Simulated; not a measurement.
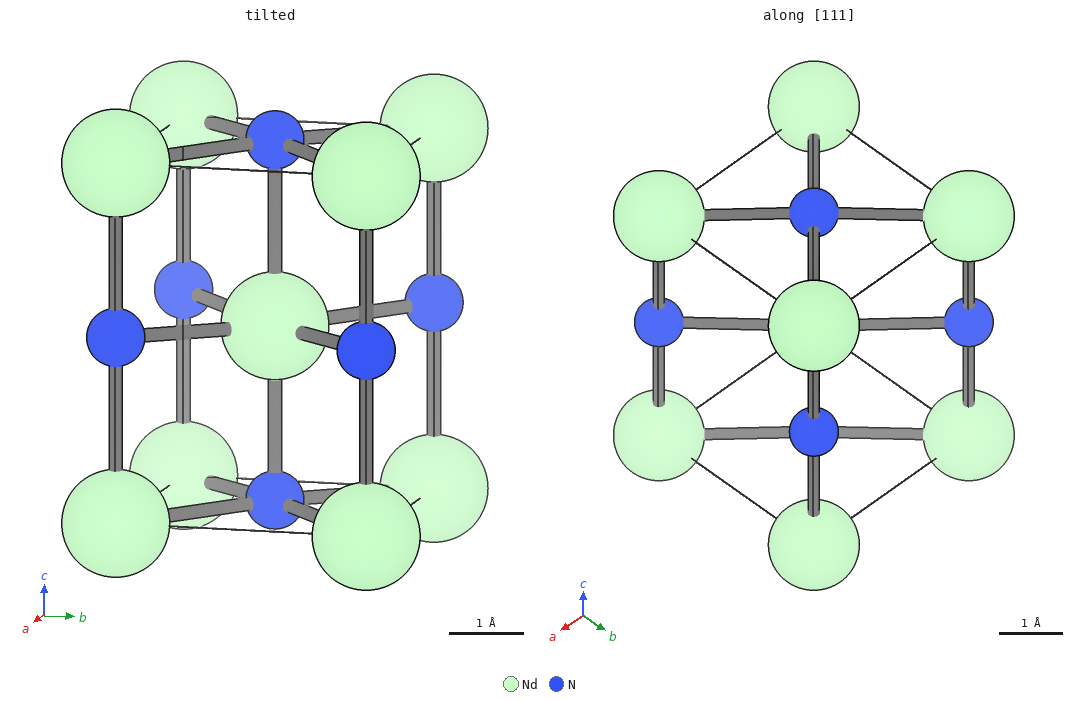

View slightly off an axis and along [111], drawn as a ball-and-stick model. The conventional unit cell is drawn as a box.

What can be read from this drawing?

- The structure is one of NdN.
- The structure has I4mm (No. 107) symmetry and a body-centred tetragonal lattice.
- Counting shared atoms by their share gives 2 Nd, 2 N, or 4 atoms.
- The coordination shell of Nd holds six N in a distorted octahedral arrangement at about 2.4 to 2.6 Å. Each N atom is coordinated by six Nd in a distorted octahedral arrangement at about 2.4 to 2.6 Å.
- The bonds build a three-dimensional framework.

The structure comes from a structure type known for this compound. The cell was then strained or its atoms displaced on purpose. An electronic-structure calculation with the program was run on it.

Timing: the PBEsol single point behind this (2 atoms in its input) took 10 s of wall time on 4 threads (processor not recorded). The program was a development build.
